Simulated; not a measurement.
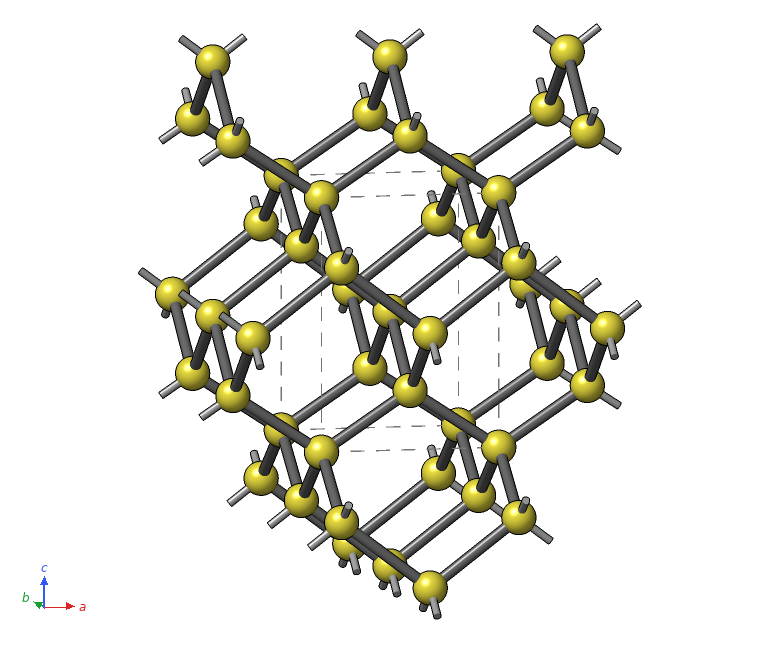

A cut-out of a periodic net derived from a crystal structure. Nodes are coloured by topological kind. Short stubs are edges that leave the cut-out.

Question: Describe the net.

Answer: A uninodal 4-connected, three-periodic net. It is the dia net, known from diamond, zinc blende and cristobalite.

Question: Give point symbol and coordination sequence.

Answer: 6^6, sequence 4, 12, 24, 42, 64, 92.

The net was derived as follows. Ga2SbAs (space group P-4m2, No. 115): the geometry relaxed with DFT, PBE, plane waves, PAW; the starting structure was generated, so it need not be a known form of this composition. Bonds are taken as As–Ga below 2.9 Å and Ga–Sb below 3 Å. Simplification: prune 0- and 1-connected atoms, fold 2-connected ones into links. As, Ga and Sb are 4-connected nodes.

The PBE relaxation behind this (4 atoms in its input) needed 32 s (wall time) on 2 threads (processor not recorded). The program was a development build.
